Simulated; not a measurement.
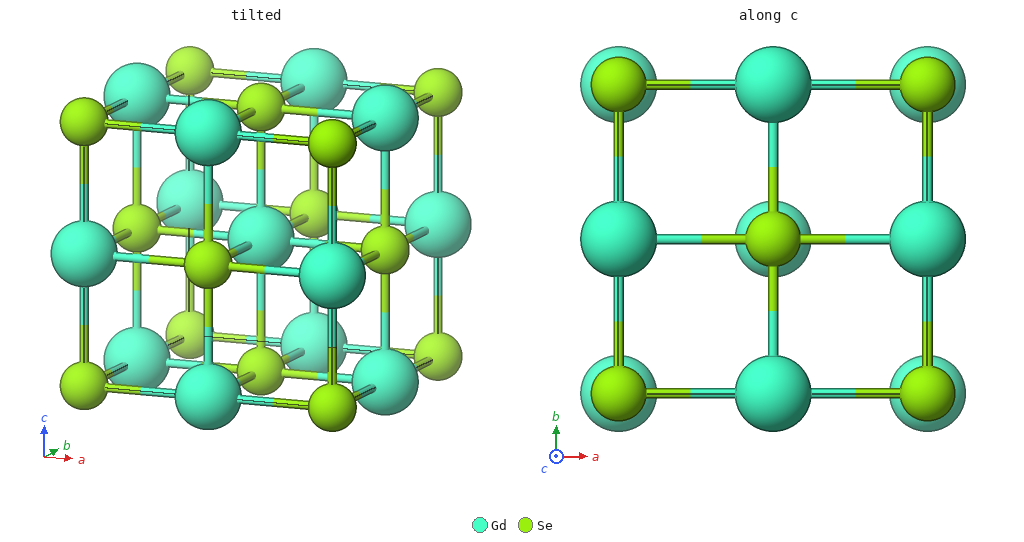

Structure drawing (ball-and-stick), viewed slightly off an axis and along the c axis. The parallelepiped is the conventional unit cell.

GdSe, rock salt (NaCl type), space group Fm-3m (No. 225), a = 5.845 Å, b = 5.845 Å, c = 5.845 Å, α = 90.00°, β = 90.00°, γ = 90.00°. The structure was taken from a structure type known for this compound. Earlier steps of the study may have refined or changed the cell and positions. The program was used for an electronic-structure calculation on it.

This one geometry was computed with an electronic-structure code (DFT, plane waves, PAW) at three levels of theory: PBE+U (U_eff = 6.00 eV on Gd f), PBE+U (U_eff = 3.00 eV on Gd f) and PBE+U (U_eff = 7.00 eV on Gd f).

**How does the band gap change with the level of theory?**

All levels give a metal.

**Collect the results in a table.**

| level | cutoff (eV) | k-mesh of the run's cell | gap (eV) | pressure (GPa) | absolute moment (μB/atom) |
| --- | --- | --- | --- | --- | --- |
| PBE+U (U_eff = 6.00 eV on Gd f) | 420 | 8×8×4 | metal | 0.0 | 3.71 |
| PBE+U (U_eff = 3.00 eV on Gd f) | 420 | 8×8×4 | metal | -0.2 | 3.66 |
| PBE+U (U_eff = 7.00 eV on Gd f) | 420 | 8×8×4 | metal | 0.1 | 3.71 |

Gaps are taken on the k-mesh, the band path or extra points of each run.

Timing: 3 timed runs behind this (inputs of 4 atoms) took 26 s to 1.9 min of wall time each, on 2 threads of Arm Neoverse N1. Launch command: `dft run input.yaml --threads 2 --pin off --max-ram 3072MiB --backend cpu --events-out ev --progress --plain --runs-dir out`. The hosts were shared, so the times are rough. The program was a development build.
